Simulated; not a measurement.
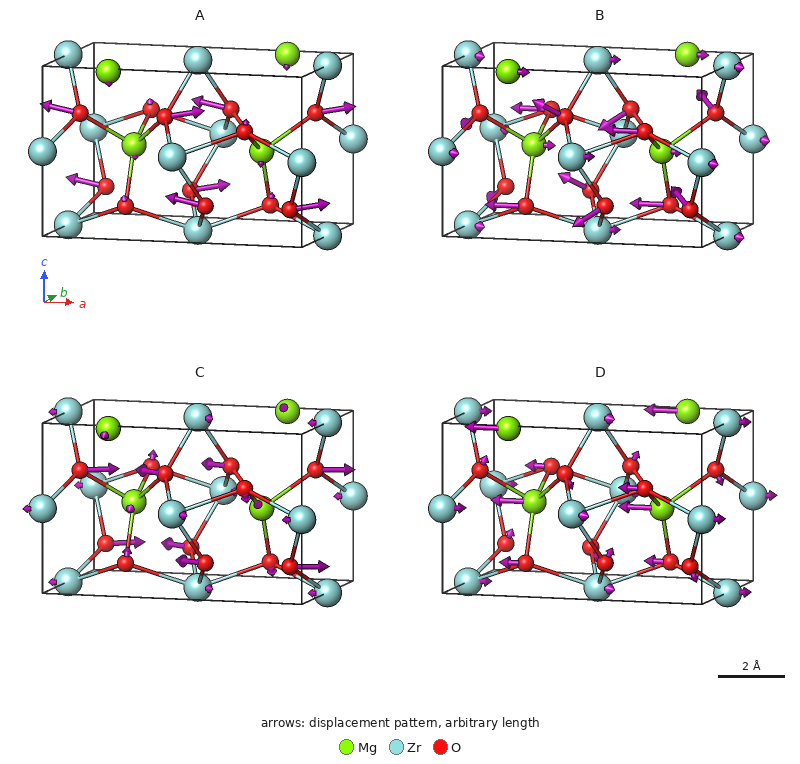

Four optical modes of a crystal of MgZrO$_{3}$ (a generated structure) at the zone centre, in no order. The purple arrows give the relative displacements of the atoms. A ball-and-stick model of the conventional cell (2 times the calculation's cell), seen slightly off an axis. Lengths and directions refer to the drawn axes. Only the shorter bonds are drawn.

These are results of an electronic-structure code, DFT PBE, scalar-relativistic, plane waves, PAW, not measurements. (plane-wave cutoff 420 eV; k-point mesh 4 × 6 × 6; occupations fixed; no spin polarisation)

Frequencies are those without the non-analytic (LO–TO) term.

> Order them from the lowest to the highest frequency (imaginary ones first).

B (44 cm⁻¹), D (242 cm⁻¹), A (499 cm⁻¹), C (570 cm⁻¹). B, B₁: The kinetic energy is shared as O 77 %, Zr 18 %, Mg 5 %. D, B₁: The kinetic energy is shared as Mg 53 %, Zr 28 %, O 19 %. A, A₁: The Zr atoms hardly move; it stretches the Mg–O bonds (2.11 Å); the kinetic energy is shared as O 97 %, Mg 2 %, Zr 1 %. C, B₂: The kinetic energy is shared as O 80 %, Zr 15 %, Mg 5 %.

Timing: the PBE phonon run behind this needed 17 min of wall time on one thread of AMD EPYC 9R45 (Zen 5), with a peak memory of 2.1 GiB. Command: `dft run input.yaml --threads 1 --pin off --max-ram 2560MiB --backend cpu --events-out ev --progress --plain --runs-dir out`. The host was shared with other jobs. The program was a development build.
